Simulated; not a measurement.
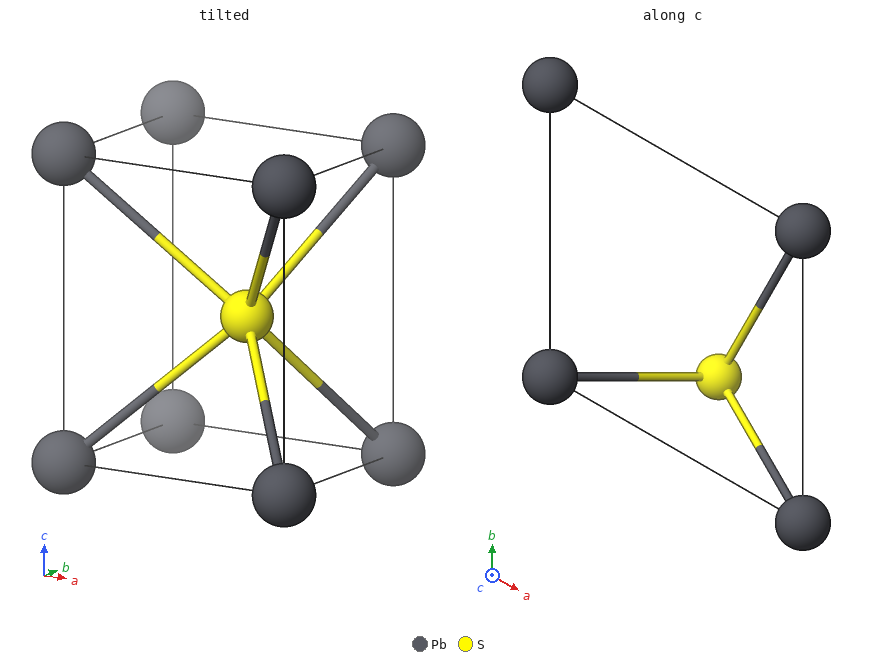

We look at a ball-and-stick model of the crystal slightly off an axis and along the c axis. Thin lines show the conventional unit cell, with boundary atoms drawn in all their periodic places. Cell: a = 4.09 Å, b = 4.09 Å, c = 3.79 Å, α = 90.00°, β = 90.00°, γ = 120.00°.

The cell started as a structure type filled with these elements by a generator (whether the compound takes this form wasn't checked). Earlier steps of the study may have refined or changed the cell and positions. It was run through an electronic-structure code as a DFT input.

State composition, symmetry and coordination.

Answer. Its composition is PbS. The lattice is primitive hexagonal and the space group P-6m2 (No. 187). Prototype: tungsten carbide (WC) type. Content of the cell: 1 Pb, 1 S (Z = 1). Around each Pb lie six S in a trigonal prismatic arrangement at about 3.0 Å. About every S there are six Pb in a trigonal prismatic arrangement at about 3.0 Å. The bonds build a three-dimensional framework.

Run with DFT PBE, scalar-relativistic, plane waves, PAW and these settings: wavefunction cutoff 420 eV, k-points on an 18×18×14 grid, Gaussian smearing of 0.1 eV, no spin polarisation.

Classify it as metallic or gapped, with the value.

Answer. No gap: in this calculation bands cross the Fermi level.

How are the electrons shared out in a Bader analysis?

Answer. Pb +0.97 e; S -0.97 e.

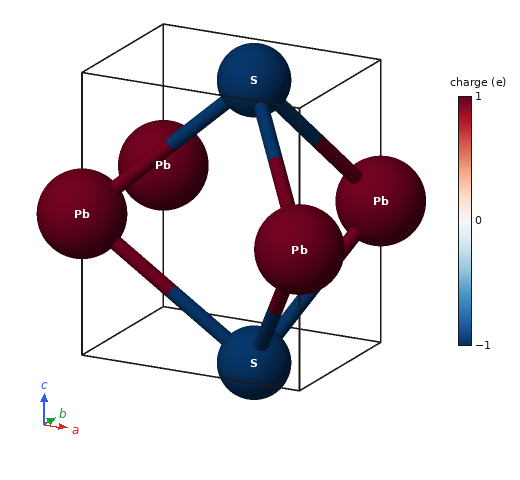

The atoms coloured by those charges. The run's cell of 2 atoms is drawn, so axes and origin can differ from the first picture.

Has the structure come to rest?

Answer. Yes. All forces vanish to within 0.01 eV/Å. The pressure is 0.0 GPa, close to zero.

The PBE single point behind this (2 atoms in its input) took 62 s (wall time) on one thread of Arm Neoverse V2, with a peak memory of 0.54 GiB. Launch command: `dft run input.yaml --threads 1 --pin off --max-ram 2048MiB --backend cpu --events-out ev --progress --plain --runs-dir out`. The host was shared, and the program was a development build.
